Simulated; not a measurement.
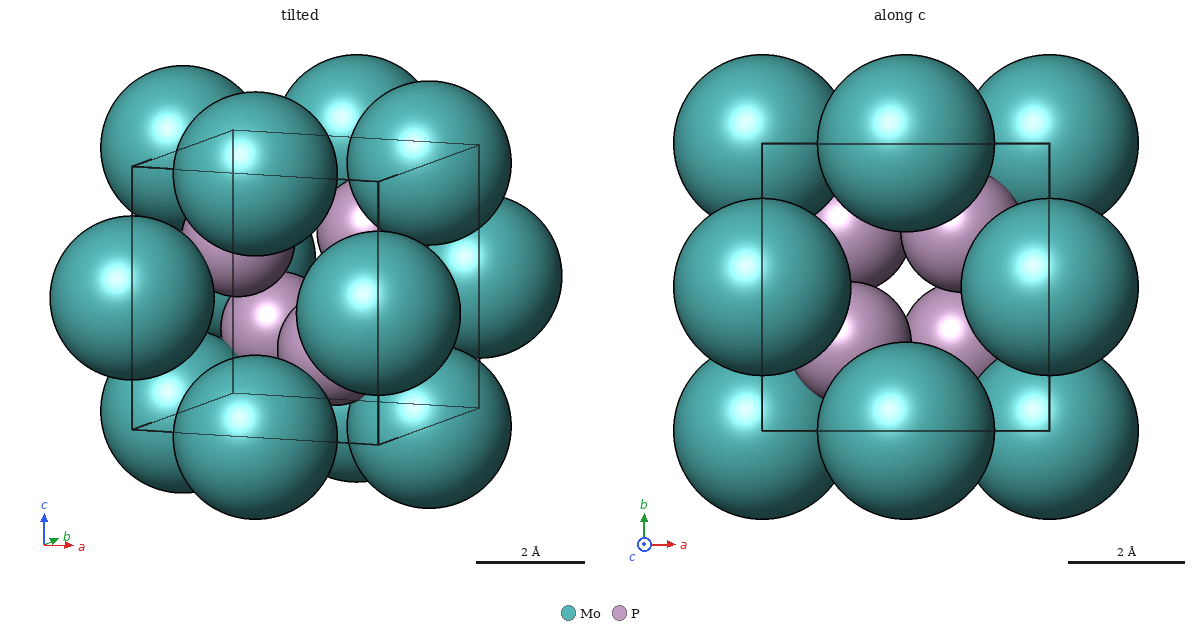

A space-filling rendering, viewed slightly off an axis and along the c axis. Thin lines show the conventional unit cell, with boundary atoms drawn in all their periodic places. Cell: a = 4.96 Å, b = 4.96 Å, c = 4.96 Å, α = 90.00°, β = 90.00°, γ = 90.00°.

The structure was taken from a structure type filled with these elements by a generator (whether the compound takes this form wasn't checked). Earlier steps of the study may have refined or changed the cell and positions. It went into a calculation with the program.

Q: Describe the arrangement of the atoms.

A: It has the composition Mo3P4. The structure has P-43m (No. 215) symmetry and a primitive cubic lattice. In the cell are 3 Mo, 4 P, which makes 1 formula unit. The Mo atoms are each bonded to four P at about 2.3 Å. About every P there are three Mo in a trigonal pyramidal arrangement at about 2.3 Å.

Results below were computed with DFT PBE, scalar-relativistic, plane waves, PAW; the settings were plane-wave cutoff 420 eV, an 8×8×8 sampling of the Brillouin zone, Gaussian smearing of 0.1 eV, no spin polarisation.

Q: How large a gap does the method give, if there is one?

A: No gap: in this calculation bands cross the Fermi level.

Q: What net charge does each kind of atom have (Bader)?

A: Mo +0.75 e; P -0.56 e.

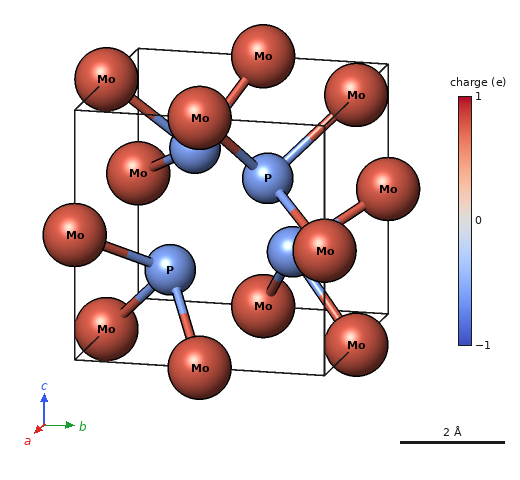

The atoms coloured by those charges. The run's cell of 7 atoms is drawn.

Q: Is this an equilibrium geometry for the method given?

A: Yes. All forces vanish to within 0.01 eV/Å. The pressure is 0.0 GPa, close to zero.

The PBE single point behind this (7 atoms in its input) took 2 min on one thread of Intel Xeon Platinum 8375C (Ice Lake), with a peak memory of 0.61 GiB. Command: `dft run input.yaml --threads 1 --pin off --max-ram 2048MiB --backend cpu --events-out ev --progress --plain --runs-dir out`. The host was shared, so the time is rough. The program was a development build.
